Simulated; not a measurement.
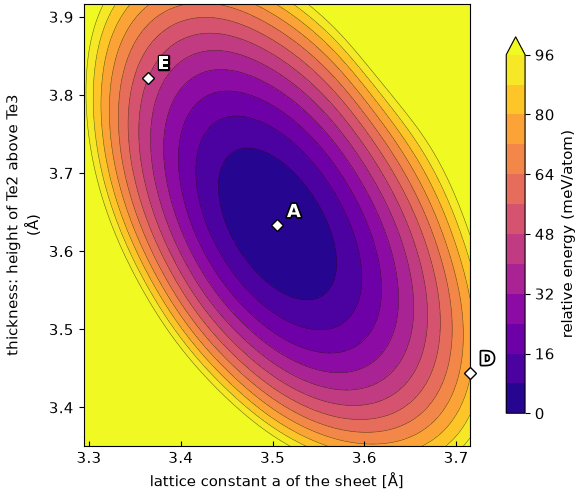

A two-dimensional sheet of Te₂Mo of the 1H type (3 atoms in the cell). The lattice constant and the thickness of a sheet are varied, nothing relaxed. First axis: lattice constant a of the sheet (both vectors scaled alike). Second axis: thickness: height of Te2 above Te3, all heights scaled alike. The scan uses a 7 × 7 grid. Points are written as (first, second). Energies are in meV/atom, from the lowest grid point. Level of theory: DFT PBE+D3(BJ), scalar-relativistic, plane waves, PAW. Settings: cutoff 420 eV, k-mesh 9×9×1, gaussian smearing 0.02 eV, no spin polarisation.

Drawn: filled contours, one colour for all values above the top of the scale, lettered points. Between grid points the surface is interpolated.

Rank the lettered points by energy, lowest first.

Answer. A (0 meV/atom), E (48 meV/atom), D (79 meV/atom).

PAW datasets: the set soft_1.

The run behind this (3 atoms in its input) took 9.2 min (wall time) on one thread of Arm Neoverse V2. The host was shared with other jobs. The program was a development build.
